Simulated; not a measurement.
# SrTe: what the fields show

Input file:

```
crystal:
  lattice:
    - [4.0789690153, 0.0, 0.0]
    - [0.0, 4.0789690153, 0.0]
    - [0.0, 0.0, 4.0789690153]
  atoms:
    - { symbol: Sr, position: [0.0, 0.0, 0.0] }
    - { symbol: Te, position: [0.5, 0.5, 0.5] }
kpoints:
  mp_grid: { grid: [4, 4, 4] }
hamiltonian:
  xc: hse06
scf:
  occupations: { method: fixed }
  n_extra_bands: 4
output:
  forces: true
  stress: true
  eigenvalues: true
  write_density: true
  write_potential: true
  elf: true
  volumetric_format: npy
```

Launched as:

```sh
dft run input.yaml --threads 4 --pin off --max-ram 3686MiB --backend cpu --events-out ev --progress --plain --runs-dir out
```

Below, planes, directions and counts refer to the conventional cell (a = 4.08 Å, b = 4.08 Å, c = 4.08 Å, α = 90.00°, β = 90.00°, γ = 90.00°).

Space group Pm-3m; started from the CsCl prototype, which need not be the ambient phase.

Level of theory: DFT, HSE06, plane waves, PAW.

In a PAW calculation such maps are meaningful between the atoms, not at the nuclei.

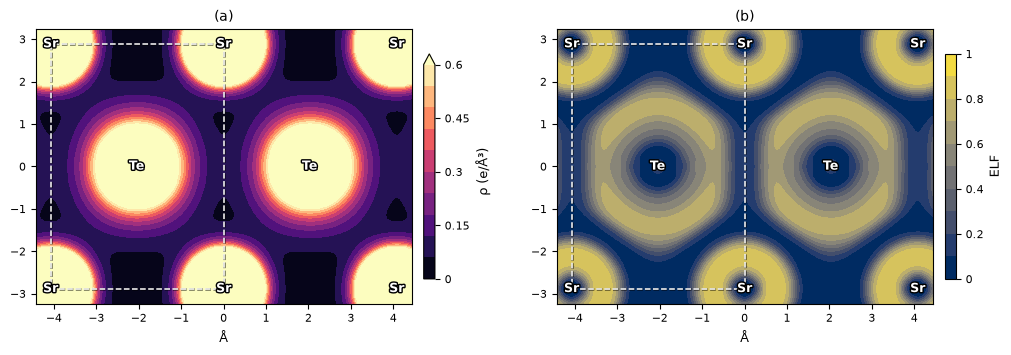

Figure 1. (a) valence electron density; (b) ELF on the (110) plane of the conventional cell.

Interpret the plot.

Answer. The plane passes through Sr and Te nuclei. Sr–Te (3.53 Å): ρ at the midpoint is about 0.12 e/Å³, with its minimum of 0.1 e/Å³ about 1.5 Å from Sr; the ELF peaks at about 0.75 in the valence shell of Te, 1.4 Å from its nucleus, and drops to about 0.05 between the two atoms. Between the atoms the lowest density in this plane is 0.02 e/Å³. The features right at Sr lie inside the PAW spheres, where the map follows smoothed inner orbitals and isn't to be read closely.

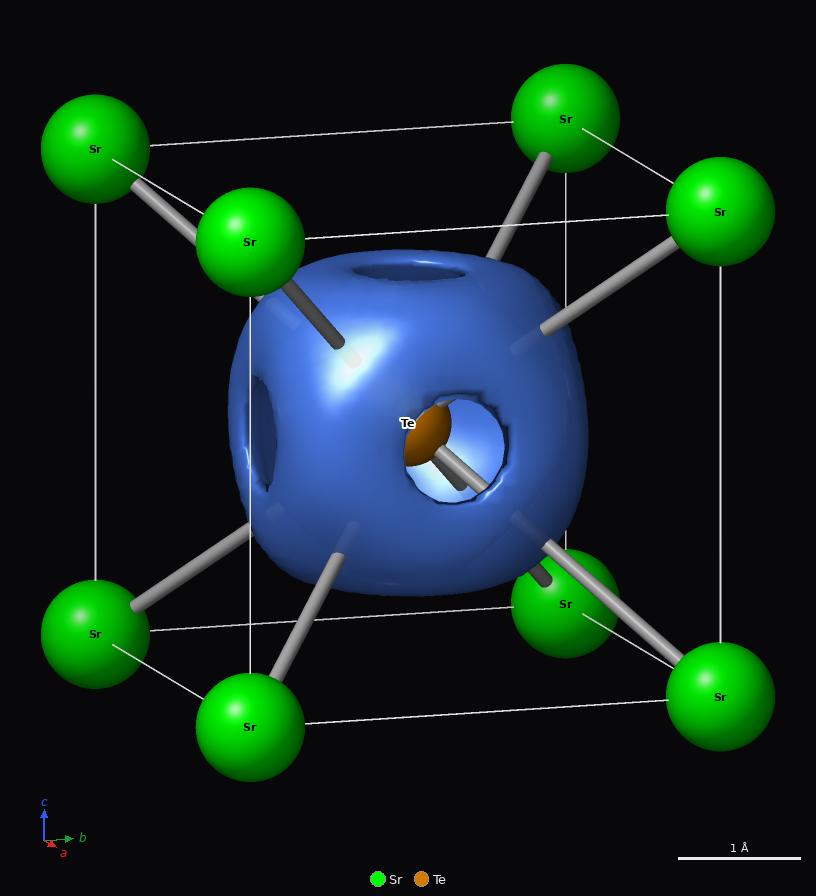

Figure 2. Isosurface of the ELF at 0.7 (blue), seen slightly off an axis. Core shells and regions of very low density are left out. Sticks mark near contacts.

Describe the localisation domains.

Answer. The surface consists of one region wrapped around Te (its valence shell), counted in one cell of 2 atoms. Regions shared between cells count once.

Metal or insulator at this level of theory?

Answer. It is gapped, with a Kohn–Sham gap of 1.1 eV at the computed k-points, an upper bound to the gap of this method.

The HSE06 single point behind this (2 atoms in its input) took 13 s of wall time on 4 threads of Arm Neoverse N1, with a peak memory of 0.9 GiB. The host was shared, so the time is rough. The program was a development build.
